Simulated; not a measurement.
# LiTaO2: what the fields show

```
Li Ta O
1.0
     3.04884    0.00000    0.00000
     0.00000    7.23820    0.00000
     0.00000    0.00000    8.70752
Li Ta O
2 2 4
Direct
  0.00000 0.50000 0.00000
  0.50000 0.00000 0.50000
  0.00000 0.00000 0.00000
  0.50000 0.50000 0.50000
  0.00000 0.74461 0.00000
  0.50000 0.24461 0.50000
  0.00000 0.25539 0.00000
  0.50000 0.75539 0.50000
```

Space group Immm; a structure generated by program, which may or may not match a known phase.

Level of theory: DFT PBE, scalar-relativistic, plane waves, PAW.

Core electrons are frozen (PAW), and the valence fields are smoothed inside the atomic spheres.

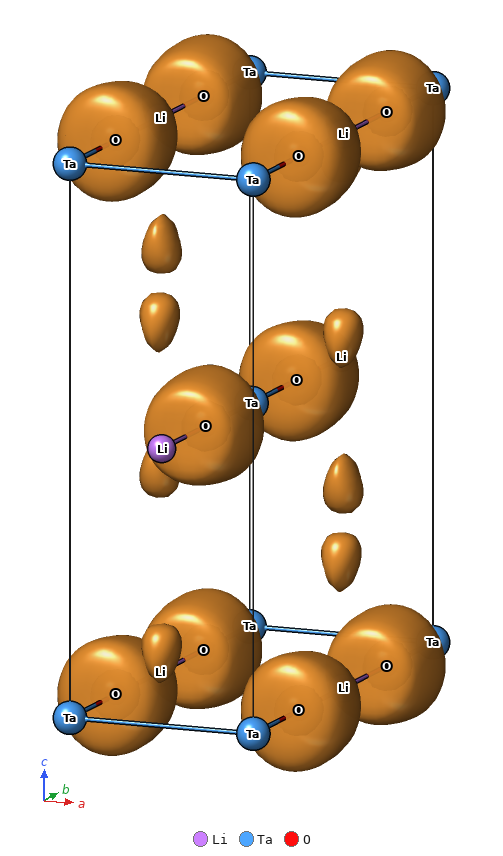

Figure 1. Isosurface of the ELF at 0.7 (orange), seen slightly off an axis. Only the valence region is drawn (cores and ρ < 0.01 e/Å³ removed). Sticks mark near contacts.

Where are the electrons localised?

The ELF exceeds this value in four regions wrapped around O (the valence shell of each) and four pockets between the atoms, centred on no nucleus (multi-centre or interstitial), counted in one cell of 8 atoms. Any copies at cell faces, edges or corners count once.


Li–O (1.77 Å): the ELF peaks at about 0.90 in the valence shell of O, 0.6 Å from its nucleus, and is about 0.65 at the midpoint. Ta–O (1.85 Å): the ELF peaks at about 0.80 in the valence shell of O, 0.5 Å from its nucleus, and drops to about 0.25 between the two atoms; no shared electron pair shows on this line.

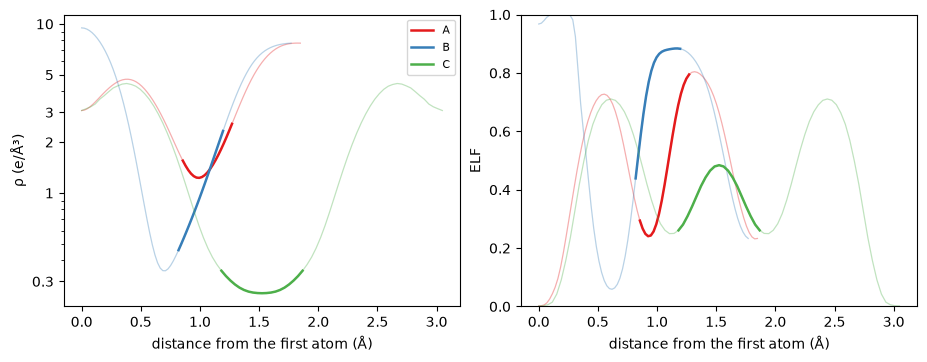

Figure 2. Valence electron density and ELF along straight lines between neighbouring atoms. Thin, pale parts lie inside the atomic spheres.

Which curve belongs to which contact (Li–O, Ta–O and Ta–Ta)? The first atom named is at distance zero.

Curve A: Ta–O (1.85 Å): ρ at the midpoint is about 1.3 e/Å³; the ELF peaks at about 0.80 in the valence shell of O, 0.5 Å from its nucleus, and drops to about 0.25 between the two atoms (no localised pair shows between them). Curve B: Li–O (1.77 Å): ρ is about 0.59 e/Å³ halfway; the ELF peaks at about 0.90 in the valence shell of O, 0.6 Å from its nucleus, and is about 0.65 at the midpoint. Curve C: Ta–Ta (3.05 Å): ρ is about 0.26 e/Å³ halfway; the ELF is about 0.50 at the midpoint.

Metal or insulator at this level of theory?

It has no gap at the Fermi level in this calculation; for some compounds with open d or f shells that is a failure of the functional, or of the magnetic order tried, and not a property.

Cost: the PBE cell relaxation behind this (4 atoms in its input) took 25 min (wall time) on one thread of Intel Xeon Platinum 8259CL (Skylake/Cascade Lake), with a peak memory of 1.2 GiB. Command: `dft run input.yaml --threads 1 --pin off --max-ram 2560MiB --backend cpu --events-out ev --progress --plain --runs-dir out`. The host was shared, and the program was a development build.
